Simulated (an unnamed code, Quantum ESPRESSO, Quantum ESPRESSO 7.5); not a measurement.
# Charging H-SiC-F chair, 1 layer

How does the Fermi level of H-SiC-F chair, 1 layer move as charge is added against a counter-electrode?

Method: plane-wave DFT, PBE, GBRV ultrasoft pseudopotentials (geometry by the unnamed code with PAW datasets; geometry under PBE), in Quantum ESPRESSO 7.5.

### 1. The structure

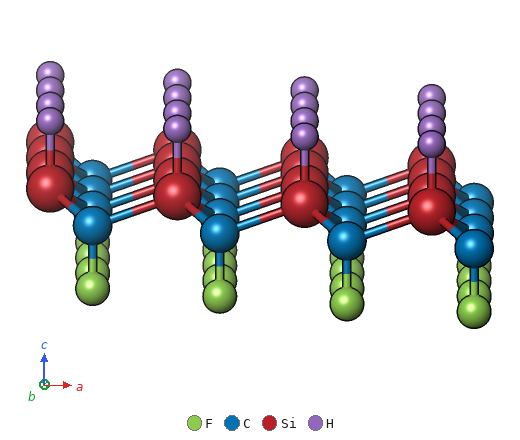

The starting structure, seen nearly edge on (fluorine green, carbon blue, silicon red, hydrogen purple). 4×4×1 cells are drawn.

The cell holds 4 atoms: 1 F, 1 C, 1 Si and 1 H. Its edges and angles: a = 3.086 Å, b = 3.086 Å, c = 19.373 Å, α = 90.0°, β = 90.0°, γ = 120.0°. Vacuum lies along c.

This sheet is a model structure: its symmetry is held, and its stability is not tested here.

### 2. Relaxation with the unnamed code

A relaxation in the unnamed code fixes the structure of this slab for the runs on it.

input.yaml

```yaml
crystal:
  lattice:
    - [3.0855, 0.0, 0.0]
    - [-1.54275, 2.6721213834, 0.0]
    - [0.0, 0.0, 19.3733333333]
  atoms:
    - { symbol: F, position: [0.6666666667, 0.3333333333, 0.4129387474] }
    - { symbol: C, position: [0.6666666667, 0.3333333333, 0.4815898142] }
    - { symbol: Si, position: [0.3333333333, 0.6666666667, 0.5137646249] }
    - { symbol: H, position: [0.3333333333, 0.6666666667, 0.5870612526] }
kpoints:
  mp_grid: { grid: [12, 12, 1] }
hamiltonian:
  xc: pbe
scf:
  occupations: { method: fermi_dirac, width: 0.05 }
  convergence: { dr2_threshold: 1.0e-08 }
efield:
  axis: 3
  dipole_correction: true
  ramp_position: 0.97
  ramp_width: 0.04
relax:
  f_tol: 0.01
  cell: { fix: [c, alpha, beta] }
output:
  write_potential: true
  write_density: true
  volumetric_format: npy
```

On the command line:

```console
dft run input.yaml --threads 2 --pin off --max-ram 4096MiB --backend cpu --events-out ev --progress --plain --runs-dir out
```

Numbers of over 12 decimals in the logs are rounded to 6 here.

What it wrote:

```text
Warning: relax.cell: scf.convergence.dr2_threshold = 1e-8 eV is looser than the 4e-10 eV advised for a relaxation that steers and ends on the stress (1e-10 eV for each atom of the cell: 4). What an SCF threshold leaves in a stress goes as its square root, and in the free energy as the threshold itself, and one threshold admits the most on a small cell: [figures from the program's tests cut] Set scf.convergence.dr2_threshold to 4e-10 eV or tighter. The threshold is an SCF's pass mark: one that does not reach it within its budget of iterations ends unconverged, or closes short of it on a stop that the run arms, and scf.convergence.dr2_threshold's page says what that costs each kind of run
Engine: dft, aarch64-unknown-linux-gnu
Pseudopotentials: kind: paw
Pseudopotential: F, paw, valence charge 7, recommended cutoff 420 eV (normal), F.paw
Pseudopotential: C, paw, valence charge 4, recommended cutoff 420 eV (normal), C.paw
Pseudopotential: Si, paw, valence charge 4, recommended cutoff 420 eV (normal), Si.paw
Pseudopotential: H, paw, valence charge 1, recommended cutoff 420 eV (normal), H.paw
Functional definition: PBE
  parameter kappa = 0.804
  parameter beta = 0.066725
  exchange = pbe_x(kappa = kappa, mu = beta*pi^2/3)
  correlation = pbe_c(beta = beta)
Crystal: 4 atoms, lattice volume = 159.730 Å³
Basis set: ecut = 420 eV, 3125 PW (Γ), exchange–correlation on 48×48×270 points (8 copies of the dense FFT grid, shifted against one another)
Bands: 12, of which v1, the nominal top of the filled ones, is band 8 counted from 1 (7 counted from 0)
Symmetry: 6 space group operations
Space group: P3m1 (ITA 156), of the structure as read, at distance tolerance 5.4e-5 Å
k-points: 19 of 144 (time reversal used)
Non-local potential: F, projectors of the file, l = 0: 2, l = 1: 2, l = 2: 1
Non-local potential: C, projectors of the file, l = 0: 2, l = 1: 2, l = 2: 1
Non-local potential: Si, projectors of the file, l = 0: 2, l = 1: 2, l = 2: 2
Non-local potential: H, projectors of the file, l = 0: 2, l = 1: 1
PAW form: soft (Blöchl's): semilocal exchange-correlation on the pseudo side does not see the compensation charge
PAW one-centre angular grid: F, 110 points (default); XC on 64 Gauss nodes
PAW one-centre angular grid: C, 110 points (default); XC on 64 Gauss nodes
PAW one-centre angular grid: Si, 110 points (default); XC on 64 Gauss nodes
PAW one-centre angular grid: H, 110 points (default); XC on 64 Gauss nodes
Initial density: superposition of atomic densities (neutral atoms: chi_scale 0, normalization atom), corrected by the library's trained network
Initial wavefunctions: pseudopotential atomic-orbital guess
Functional: x = pbe(κ = 0.804, μ = 0.219515), c = pbe(β = 0.066725)
SCF iter   1: F=—  HF=-1709.511447 eV  |F-HF|=—  |Δ(HF+E_count)|=         —  Δρ=5.75e-3  dr2=1.03e-1  ethr=1.77e-3  p=0.053 e·Å  D=5.97e-2 V/Å  ΔV_dip=-1.16 eV  dr2_dipole=1.22e-2  V_vac-E_F(+/−)=3.41/4.56 eV  ⟨swp⟩=8.3  Hψ=1850  notcnv=0
efield: sawtooth ramp at fractional position 0.9700 (set: `efield.ramp_position`, or a place that a band, a saddle search or an elastic batch's reference lends), width 0.0400; the density the first Hamiltonian is built on has a dipole p = 0.053 e·Å; the dipole correction subtracts the counter field D = 5.97e-2 V/Å, which shifts the + side's vacuum level by -1.16 eV against the − side's; the planar-averaged density in the ramp window peaks in size at 2.2e-5 e/Å³
preconditioner: auto → none  [insulator: Δε(μ)=2.570 eV  Ē_g=12.084 eV  σ=0.050 eV  W_gap=1.00  n_scr=10 (ndim 8)  ℏωp=11.0 eV  f_vac=0.694  D(μ)=0.00/eV (n_scr^D=0)  ε∞_Penn≈1.8]
SCF iter   2: F=—  HF=-1709.517273 eV  |F-HF|=—  |Δ(HF+E_count)|=   5.83e-3  Δρ=7.87e-3  dr2=1.47e-1  ethr=6.43e-4  p=0.126 e·Å  D=1.43e-1 V/Å  ΔV_dip=-2.77 eV  dr2_dipole=2.17e-2  V_vac-E_F(+/−)=2.82/5.58 eV  ⟨swp⟩=3.5  Hψ=692  notcnv=0
SCF iter   3: F=—  HF=-1709.484898 eV  |F-HF|=—  |Δ(HF+E_count)|=   3.24e-2  Δρ=1.83e-3  dr2=2.59e-3  ethr=6.43e-4  p=0.086 e·Å  D=9.75e-2 V/Å  ΔV_dip=-1.89 eV  dr2_dipole=1.20e-6  V_vac-E_F(+/−)=3.31/5.20 eV  ⟨swp⟩=2.9  Hψ=502  notcnv=0
SCF iter   4: F=—  HF=-1709.485160 eV  |F-HF|=—  |Δ(HF+E_count)|=   2.63e-4  Δρ=6.40e-4  dr2=4.77e-4  ethr=1.62e-5  p=0.089 e·Å  D=1.01e-1 V/Å  ΔV_dip=-1.95 eV  dr2_dipole=1.59e-5  V_vac-E_F(+/−)=3.34/5.29 eV  ⟨swp⟩=2.4  Hψ=500  notcnv=0
SCF iter   5: F=—  HF=-1709.485325 eV  |F-HF|=—  |Δ(HF+E_count)|=   1.65e-4  Δρ=1.11e-4  dr2=1.30e-5  ethr=2.98e-6  p=0.088 e·Å  D=9.99e-2 V/Å  ΔV_dip=-1.94 eV  dr2_dipole=4.02e-7  V_vac-E_F(+/−)=3.39/5.33 eV  ⟨swp⟩=2.8  Hψ=413  notcnv=0
SCF iter   6: F=—  HF=-1709.485271 eV  |F-HF|=—  |Δ(HF+E_count)|=   5.43e-5  Δρ=3.52e-5  dr2=9.55e-7  ethr=8.09e-8  p=0.088 e·Å  D=9.97e-2 V/Å  ΔV_dip=-1.93 eV  dr2_dipole=4.72e-12  V_vac-E_F(+/−)=3.40/5.33 eV  ⟨swp⟩=2.2  Hψ=395  notcnv=0
SCF iter   7: F=—  HF=-1709.485297 eV  |F-HF|=—  |Δ(HF+E_count)|=   2.60e-5  Δρ=6.40e-6  dr2=4.01e-8  ethr=5.97e-9  p=0.088 e·Å  D=9.96e-2 V/Å  ΔV_dip=-1.93 eV  dr2_dipole=2.93e-9  V_vac-E_F(+/−)=3.40/5.33 eV  ⟨swp⟩=2.0  Hψ=406  notcnv=0
SCF iter   8: F=-1709.485297 eV  HF=-1709.485297 eV  |F-HF|=4.70e-9  |Δ(HF+E_count)|=   1.08e-7  Δρ=1.69e-6  dr2=2.44e-9  ethr=6.25e-11  p=0.088 e·Å  D=9.96e-2 V/Å  ΔV_dip=-1.93 eV  dr2_dipole=3.66e-11  V_vac-E_F(+/−)=3.40/5.33 eV  ⟨swp⟩=10.1  Hψ=1563  notcnv=0
SCF 1 converged in 8 iterations: F = -1709.485297 eV  dr2 = 2.44e-9
  greatest PAW one-centre occupation: 0.933 electrons in one spin orbital (limit 2), on the F atom at site 0 (counted from 0), in its partial waves of l = 0
relax step   1: F+E_penalty+E_count = -1709.48529682 eV  Δ(F+E_penalty+E_count) = +0.000e0 eV  max|allowed force component| = 3.685e0 eV/Å  Δτ_max = 0.0000 Å  P = +3.807 GPa  Ω = 159.730 Å³  fix = [c, alpha, beta]  reactions: c +7.591 GPa  (8 SCF iters, accepted)
Crystal: 4 atoms, lattice volume = 163.020 Å³
Basis set: ecut = 420 eV, 3173 PW (Γ), exchange–correlation on 48×48×270 points (8 copies of the dense FFT grid, shifted against one another)
Initial density: handed on by an earlier stage of this run
Initial wavefunctions: those handed on with the density
iter 1 solved again at ethr=3.67e-4 eV; its pass at ethr=3.10e-3 eV (dr2=5.87e-2 eV) is discarded
SCF iter   1: F=—  HF=-1709.695967 eV  |F-HF|=—  |Δ(HF+E_count)|=         —  Δρ=9.93e-3  dr2=5.90e-2  ethr=3.67e-4  p=0.090 e·Å  D=9.96e-2 V/Å  ΔV_dip=-1.93 eV  dr2_dipole=1.51e-3  V_vac-E_F(+/−)=3.39/5.32 eV  ⟨swp⟩=1.0  Hψ=1921  notcnv=0
[...]
relax step   8: F+E_penalty+E_count = -1709.73927226 eV  Δ(F+E_penalty+E_count) = +2.427e-4 eV  max|allowed force component| = 2.782e-3 eV/Å  Δτ_max = 0.0006 Å  P = +0.008 GPa  Ω = 167.384 Å³  energy of the carried Pulay correction = -4.736e-4 eV  fix = [c, alpha, beta]  reactions: c +0.003 GPa  (6 SCF iters, accepted)
iter 1 solved again at ethr=8.54e-7 eV; its pass at ethr=3.10e-3 eV (dr2=1.37e-4 eV) is discarded
SCF iter   1: F=—  HF=-1709.739494 eV  |F-HF|=—  |Δ(HF+E_count)|=         —  Δρ=3.53e-5  dr2=1.10e-7  ethr=8.54e-7  p=0.113 e·Å  D=1.22e-1 V/Å  ΔV_dip=-2.36 eV  dr2_dipole=1.45e-10  V_vac-E_F(+/−)=3.84/6.20 eV  ⟨swp⟩=3.6  Hψ=2517  notcnv=0
efield: sawtooth ramp at fractional position 0.9700 (set: `efield.ramp_position`, or a place that a band, a saddle search or an elastic batch's reference lends), width 0.0400; the density the first Hamiltonian is built on has a dipole p = 0.113 e·Å; the dipole correction subtracts the counter field D = 1.22e-1 V/Å, which shifts the + side's vacuum level by -2.36 eV against the − side's; the planar-averaged density in the ramp window peaks in size at 7.0e-6 e/Å³
eigensolver tolerance schedule: the retry pair's looser diagonalisation over-reported the residual by 1241.46 of it (diagonalisation noise at 0.52 of the residual, at the tolerance the schedule requests for it); recorded, not acted on — ethr = c·dr2/N_el stays at c = 1.0e-1
preconditioner: auto → none  [insulator: Δε(μ)=2.692 eV  Ē_g=11.227 eV  σ=0.050 eV  W_gap=1.00  n_scr=10 (ndim 8)  ℏωp=10.7 eV  f_vac=0.693  D(μ)=0.00/eV (n_scr^D=0)  ε∞_Penn≈1.9]
SCF iter   2: F=—  HF=-1709.739656 eV  |F-HF|=—  |Δ(HF+E_count)|=   1.62e-4  Δρ=1.71e-5  dr2=3.26e-8  ethr=6.87e-10  p=0.113 e·Å  D=1.22e-1 V/Å  ΔV_dip=-2.36 eV  dr2_dipole=1.21e-10  V_vac-E_F(+/−)=3.84/6.20 eV  ⟨swp⟩=3.4  Hψ=516  notcnv=0
SCF iter   3: F=—  HF=-1709.739731 eV  |F-HF|=—  |Δ(HF+E_count)|=   7.48e-5  Δρ=7.54e-6  dr2=2.04e-8  ethr=6.25e-11  p=0.113 e·Å  D=1.22e-1 V/Å  ΔV_dip=-2.36 eV  dr2_dipole=1.99e-9  V_vac-E_F(+/−)=3.84/6.20 eV  ⟨swp⟩=15.9  Hψ=2085  notcnv=0
iter 4 met the thresholds in force, and the SCF goes on: an eigenvalue changes by 29.99 meV, over its tolerance of 3.16 meV (output.eigenvalues, Limitations)
SCF iter   4: F=-1709.739760 eV  HF=-1709.739755 eV  |F-HF|=4.20e-6  |Δ(HF+E_count)|=   2.47e-5  Δρ=2.22e-6  dr2=9.99e-9  ethr=6.25e-11  p=0.113 e·Å  D=1.22e-1 V/Å  ΔV_dip=-2.36 eV  dr2_dipole=2.30e-9  V_vac-E_F(+/−)=3.84/6.20 eV  ⟨swp⟩=10.2  Hψ=1916  notcnv=0
iter 5 met the thresholds in force, and the SCF goes on: an eigenvalue changes by 10.15 meV, over its tolerance of 3.16 meV (output.eigenvalues, Limitations)
SCF iter   5: F=-1709.739760 eV  HF=-1709.739758 eV  |F-HF|=1.19e-6  |Δ(HF+E_count)|=   3.02e-6  Δρ=7.86e-7  dr2=3.89e-10  ethr=6.25e-11  p=0.113 e·Å  D=1.22e-1 V/Å  ΔV_dip=-2.36 eV  dr2_dipole=6.66e-11  V_vac-E_F(+/−)=3.84/6.20 eV  ⟨swp⟩=9.5  Hψ=1701  notcnv=0
Mixer restart at iter 5: flushing history
SCF iter   6: F=-1709.739760 eV  HF=-1709.739760 eV  |F-HF|=3.89e-9  |Δ(HF+E_count)|=   1.19e-6  Δρ=1.18e-6  dr2=3.51e-9  ethr=2.43e-12  p=0.113 e·Å  D=1.22e-1 V/Å  ΔV_dip=-2.36 eV  dr2_dipole=5.77e-10  V_vac-E_F(+/−)=3.84/6.20 eV  ⟨swp⟩=8.4  Hψ=1728  notcnv=0
SCF 9 converged in 6 iterations: F = -1709.739760 eV  dr2 = 3.51e-9
relax step   9: F+E_penalty+E_count = -1709.73975968 eV  Δ(F+E_penalty+E_count) = -4.874e-4 eV  max|allowed force component| = 2.641e-3 eV/Å  Δτ_max = 0.0000 Å  P = +0.010 GPa  Ω = 167.384 Å³  fix = [c, alpha, beta]  reactions: c +0.003 GPa  stress off target by 1.43e-2 GPa on what of the cell is left free  SCF on the basis re-selected at this cell (its energy is not comparable with the rows above)  (6 SCF iters)
basis re-selected at this cell: Δ(F+E_penalty+E_count) = -4.874e-4 eV, ΔP = +0.002 GPa vs the last step (what re-selecting the basis moved, of the pressure what is left beyond the Pulay correction that the steps carried, after the strain that the cell walked since its last selection, with what the two solves' SCF thresholds leave and, on support functions, any second-order correction that the steps lacked; it is no m [...]
WARN: The output density's exchange-correlation potential varies sharply where the density is thin. Do not read a vacuum level from v_tot or v_xc, or from such a field of the output density. On a cell that repeats whose density bears no net charge and no dipole along the vacuum's axis use v_es (v_loc + v_h of the components); under efield.dipole_correction with no amplitude use v_es + v_field, which holds any externa [...]
SCF converged after 6 iterations
an eigenvalue changed by more than its tolerance at an iteration that met the thresholds in force, so the SCF went on 2 times, its first undamped step at iteration 5: the last check found none over its tolerance
Free energy (F): -1709.739760 eV
Harris-Foulkes:  -1709.739760 eV  (|F-HF|=3.89e-9)
Internal energy: -1709.739760 eV  (E = F + TS)
E sigma→0 (E₀):  -1709.739760 eV
Fermi energy:    -2.325876 eV
Dipole field:    D = 0.122018 V/Å  (p = 0.112869 e·Å, saw-weighted, corrected)
Work function:   Φ+ = 3.8360 eV   Φ− = 6.1999 eV
Levels:          The Fermi level and band energies are counted from a zero that moves with the ramp; work functions are not
--- Per-component energies (eV) ---
  E_band       = -182.731361
  E_kinetic    = 349.703616
  E_local      = -6339.035658  (includes V_loc(G=0)·N_el)
  E_nonlocal   = 127.148504
  E_hartree    = 2986.498271
  E_xc         = -191.459836
  E_vxc        = -219.390575  (∫ρ·V_xc dr)
  E_paw        = -812.506896  (= ΣΔE_a)
  E_vpaw       = -75.118141  (= ΣTr[D̂ρ^β])
  E_aug_tail   = 0.000800  (compensation charges beyond the density's cutoff)
  E_efield     = 0.006886  (sawtooth field / dipole correction)
  E_vefield    = 0.965815  (∫n·V_field dr)
  E_ewald      = 2169.904553
  E_smearing   = -0.000000  (= −TS)
  E_closure    = 0.000000  (closes the sum)
  Σ components = -1709.739760   (vs F -1709.739760, Δ=0.00e0)
--- Forces (eV/Å), atoms counted from 1 ---
  atom   1  F     -0.00000000    -0.00000000     0.00042790
  atom   2  C     -0.00000000     0.00000000    -0.00044229
  atom   3  Si     0.00000000    -0.00000000    -0.00262503
  atom   4  H      0.00000000    -0.00000000     0.00264195
  max |Σ_I F_I| component: 2.54e-6 eV/Å
--- Stress (GPa, compression-positive) ---
        0.014324       0.000000       0.000000
       -0.000000       0.014324      -0.000000
        0.000000      -0.000000       0.002537
  P = ⅓ Tr σ = 0.0104 GPa (0.104 kbar)
--- Band table (eV; the first three rows and the last of 19) ---
  k-point 0: bands = [... 4 lower, -7.9783, -7.8574, -3.6952, -3.6952, -1.0033, 0.8651, 2.2112, 3.3027]
  k-point 1: bands = [... 4 lower, -8.0159, -7.7743, -4.1194, -3.8081, -0.7446, 1.0223, 2.3544, 2.9852]
  k-point 2: bands = [... 4 lower, -8.1167, -7.7113, -4.9599, -4.0785, -0.2857, 1.2918, 2.4002, 2.8771]
  k-point 18: bands = [... 4 lower, -9.5910, -8.2091, -6.5333, -5.5765, 1.2981, 1.3195, 4.1100, 5.1356]
--- Relaxed structure (7 steps of the walk, 7 accepted, 2 SCFs on fresh bases) ---
  F+E_penalty+E_count = -1709.73975968 eV   max|allowed force component| = 2.641e-3 eV/Å   (the final SCF, on the basis selected at the relaxed cell)
  cell:  # Å, volume = 167.3840 Å³
    - [3.158563, 0.0, 0]
    - [-1.579281, 2.735396, 0]
    - [0, 0, 19.3733333333]
  atoms:
    - { symbol: F, position: [0.666667, 0.333333, 0.409064] }
    - { symbol: C, position: [0.666667, 0.333333, 0.482764] }
    - { symbol: Si, position: [0.333333, 0.666667, 0.513075] }
    - { symbol: H, position: [0.333333, 0.666667, 0.590451] }
```

The job ended after 17 s (2 threads of Arm Neoverse V2, shared host; peak memory 0.38 GiB; 33 s of CPU time).

Step by step:

```csv
step,energy less that of the first step (eV),largest force component (eV/Å),pressure (GPa),volume (Å³)
1,0.0000,3.6851,3.81,159.73
2,-0.1954,1.4919,1.45,163.02
3,-0.2414,0.4517,0.15,167.41
4,-0.2449,0.1113,-0.06,167.07
5,-0.2452,0.0244,-0.03,166.98
6,-0.2454,0.0013,0.00,166.85
7*,-0.2542,0.0013,0.09,166.85
8,-0.2540,0.0028,0.01,167.38
9*,-0.2545,0.0026,0.01,167.38
```

Relaxation steps marked * repeat the geometry before them on a plane-wave basis chosen anew for their cell, so energy and pressure can jump there.

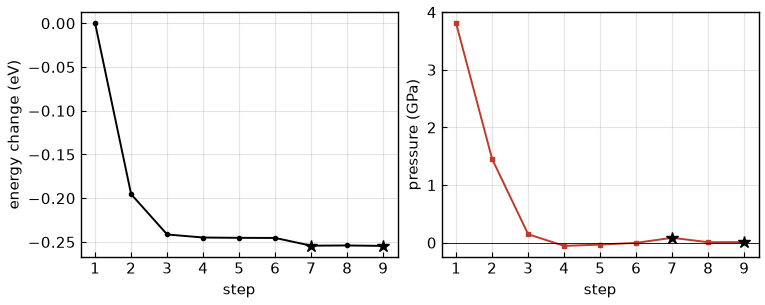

Energy and pressure along the relaxation. Stars mark steps on a basis chosen anew.

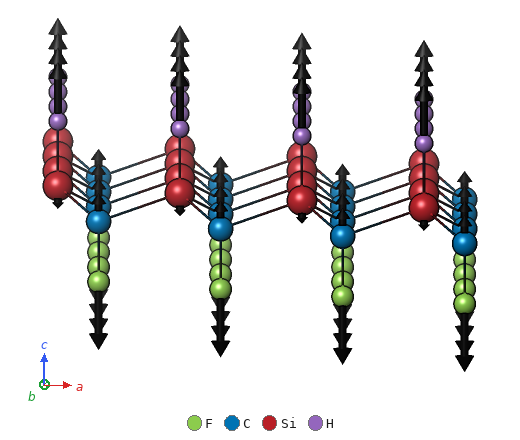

Displacements in the relaxation, exaggerated, measured against the changing cell; the longest in the cell stands for 0.08 Å. 4×4×1 cells are drawn.

```csv
cell as run,before,after,change
a (Å),3.086,3.159,+2.4 %
b (Å),3.086,3.159,+2.4 %
```

The atoms that moved most (Å, along periodic axes as changes of fractional coordinates times the final cell, across vacuum about the mean position):

```csv
atom,dx,dy,dz,length
F1,0.000,0.000,-0.075,0.075
H4,0.000,0.000,0.066,0.066
C2,0.000,0.000,0.023,0.023
Si3,0.000,0.000,-0.013,0.013
```

Read from the output:

```
free energy                                                      : -1709.7398 eV
Fermi energy                                                     : -2.326 eV
gap by band count                                                : 2.692 eV
symmetry operations                                              : 6
dipole along the normal                                          : 0.1129 e·Å
vacuum level at the upper face over a Fermi level inside the gap : 3.836 eV
vacuum level at the lower face over a Fermi level inside the gap : 6.200 eV
```

(Continued in part 2 of 4.)

[Logs are printed without paths, hosts, clocks, repeated set-up lines and the standing remarks that a program may print on its own settings, such as how far it seeks lower states.]

[Hosts, paths, dates, database ids (printed as entryN), source tags and the programs' standing remarks are cut or masked in the printed files.]

[Maps of the electrostatic potential energy from the unnamed code leave out the sawtooth potential of an applied field or a dipole correction, so their vacuum need not be flat; planar profiles and work functions include it.]
